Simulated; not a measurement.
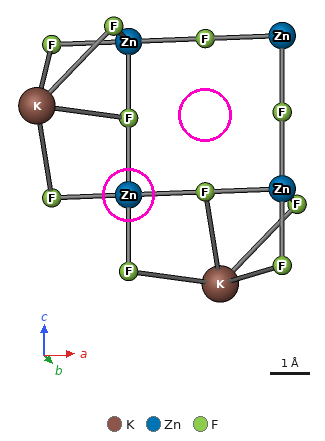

Perfect KZnF3. A ball-and-stick model of the atoms within 4.6 Å of one point, in a slice 3.4 Å thick across the line of sight, seen from a free direction.

Level of theory: DFT, PBEsol, PAW, plane waves. Set-up: plane-wave cutoff 420 eV; k-point mesh 1 × 1 × 1; mesh shifted by (0.25, 0.25, 0.25); no spin polarisation. Fermi-Dirac smearing of 0.01 eV. A uniform background neutralises the charged cell. The axes drawn are those of the host's conventional cell.

A zinc atom is replaced by potassium and an extra zinc atom is put between the host's atoms (an interstitial), the two sites 2.9 Å apart at the ringed places, in charge state +1. The supercell has 40 sites, and the atoms are relaxed at the host's cell.

Q: Predict the relaxed surroundings of the defect.

A: In the host the Zn atom has 6 F at 2.03 Å; the K atom ends with 5 F at 2.35 to 2.60 Å. The Zn atom starts at a place that has, in the undisturbed host, about 4 F at 2.02 to 2.03 Å, 2 K at 2.02 to 2.03 Å around it and ends with 5 F at 1.91 to 2.08 Å. Of the host's atoms, a fluorine atom moves furthest from its site, by 1.58 Å. The K atom itself moves about 1.20 Å from where it was put, the exact value depending on how a shift of the host is counted. The Zn atom itself moves about 1.30 Å from where it was put, the exact value depending on how a shift of the host is counted.

The relaxed defect, seen from the same direction:

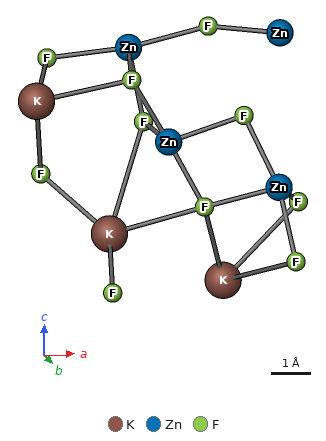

Limits of the set-up: the periodic images lie only 8.1 Å apart, so the values are limited by the cell's size; the cell is charged, on a uniform background, and energies carry no finite-size correction.

Timing: the PBEsol relaxation behind this (41 atoms in its input) took 93 s of wall time on 7 threads of Arm Neoverse V2. Launch command: `dft run in.yaml --threads 7 --pin off --max-ram 13300MiB --runs-dir r --events-out ev --progress --plain`. The machine was shared with other jobs. The program was a development build.
